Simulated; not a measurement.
**Cr$_{2}$CoO$_{4}$: density, localisation and related maps**

```cif
data_structure
_symmetry_space_group_name_H-M 'P 1'
_symmetry_Int_Tables_number 1
_cell_length_a 4.5541
_cell_length_b 4.5541
_cell_length_c 4.1365
_cell_angle_alpha 90.000
_cell_angle_beta 90.000
_cell_angle_gamma 90.000
_cell_volume 85.79
loop_
_atom_site_label
_atom_site_type_symbol
_atom_site_fract_x
_atom_site_fract_y
_atom_site_fract_z
_atom_site_occupancy
Cr1 Cr 0.00000 0.50000 0.50000 1
Cr2 Cr 0.50000 0.00000 0.50000 1
Co1 Co 0.00000 0.00000 0.00000 1
O1 O 0.75848 0.75848 0.27616 1
O2 O 0.24152 0.75848 0.72384 1
O3 O 0.24152 0.24152 0.27616 1
O4 O 0.75848 0.24152 0.72384 1
```

Space group P-42m; a cell that goes back to a database of computed crystals (as listed there, or changed since), not necessarily the ambient phase; a generated structure, not necessarily the stable one; spin-polarised.

Method: DFT PBE, scalar-relativistic, plane waves, PAW.

The density is the valence pseudo-density of a PAW calculation; it isn't the true density close to the nuclei.

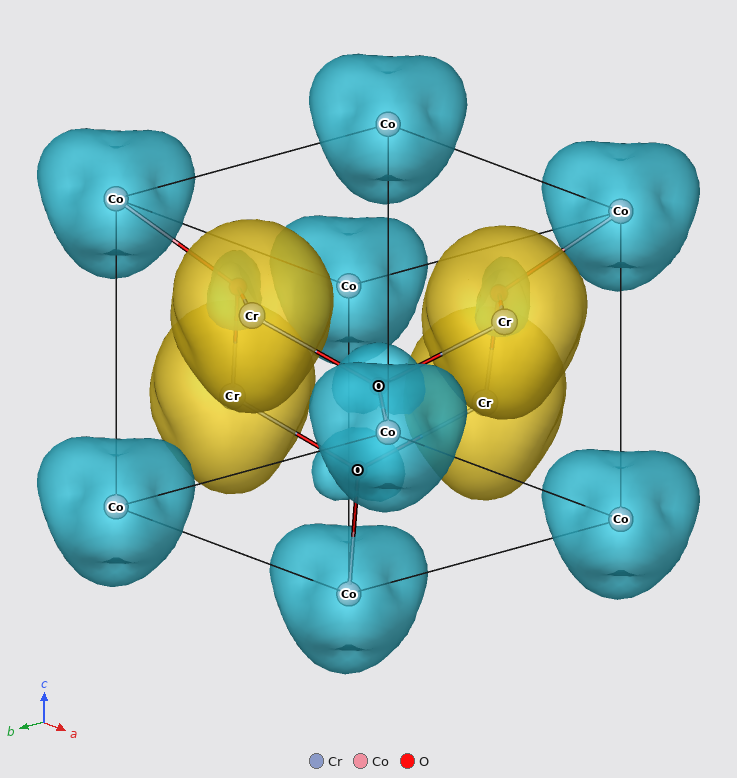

Figure 1. Isosurfaces of the spin density at +0.06 (yellow) and −0.06 e/Å³ (cyan), seen at an oblique angle. Sticks mark near contacts.

Where is the spin, and how is it ordered?

Answer. The largest spin moments sit on Cr: +2.0 μB (×2); Co: −1.9 μB in one cell of 7 atoms, with smaller moments on O (up to −0.07 μB): ferrimagnetic (opposed moments on unlike sites) in this solution. The cell of the calculation (7 atoms) carries 3.0 μB of net spin moment.

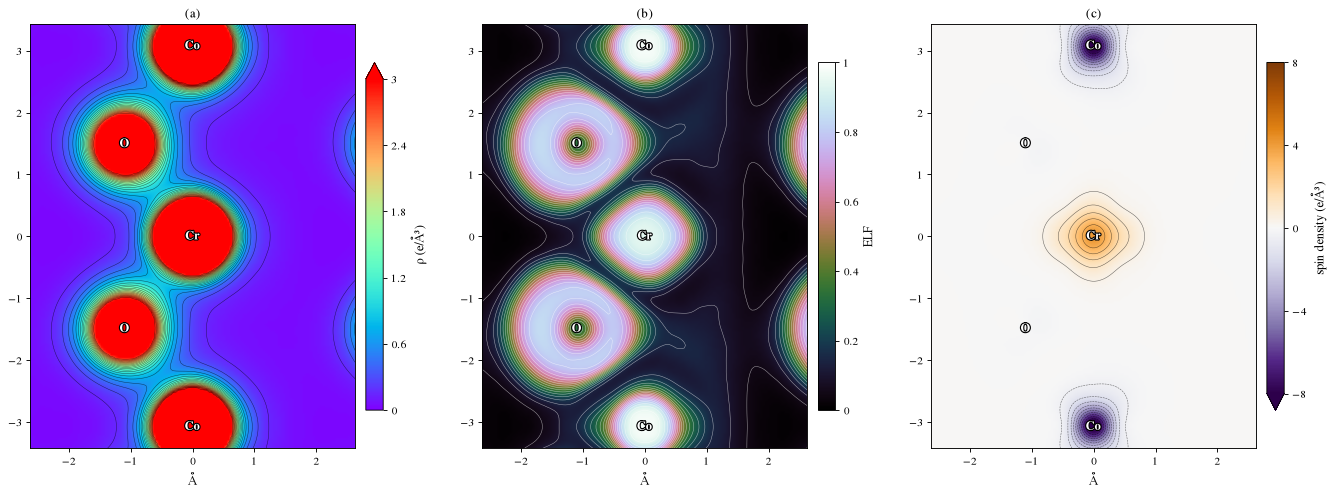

Figure 2. (a) valence electron density; (b) electron localisation function; (c) spin density on the (101) plane of the conventional cell.

Describe what can be read from this map.

Answer. Atoms in the plane: Cr, Co and O.
Cr–O (1.86 Å): ρ is about 0.87 e/Å³ halfway; the ELF peaks at about 0.80 in the valence shell of O, 0.6 Å from its nucleus, and is about 0.20 at the midpoint: no localised pair shows between them.
Co–O (1.93 Å): ρ is about 0.7 e/Å³ halfway; the ELF peaks at about 0.80 in the valence shell of O, 0.6 Å from its nucleus, and is about 0.15 at the midpoint (no localised pair shows between them).
Between the atoms the lowest density in this plane is 0.03 e/Å³.
The features right at Cr and Co lie inside the PAW spheres, where the map follows smoothed inner orbitals and isn't to be read closely.

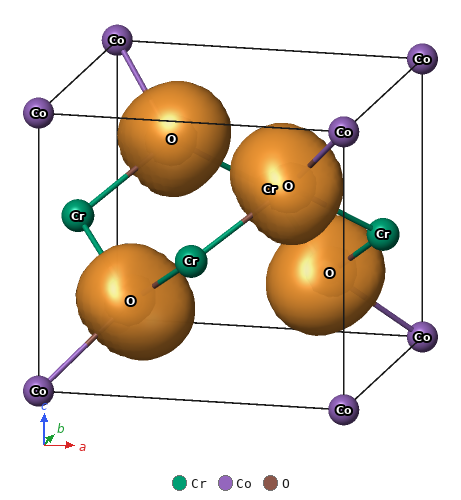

Figure 3. Isosurface of the ELF at 0.7 (orange), seen slightly off an axis. Only the valence region is drawn (cores and ρ < 0.01 e/Å³ removed). Sticks mark near contacts.

Where are the electrons localised?

Answer. The ELF exceeds this value in four regions wrapped around O (the valence shell of each), counted in one cell of 7 atoms. Regions shared between cells count once.

Does the calculation make it a metal, or give it a gap?

Answer. It has no gap at the Fermi level in this calculation; for some compounds with open d or f shells that is a failure of the functional, or of the magnetic order tried, and not a property.

Time and hardware: the PBE cell relaxation behind this (7 atoms in its input) took 3.6 min (wall time) on one thread of Arm Neoverse V1, with a peak memory of 0.68 GiB. Launch command: `dft run input.yaml --threads 1 --pin off --max-ram 2560MiB --backend cpu --events-out ev --progress --plain --runs-dir out`. The host was shared, and the program was a development build.
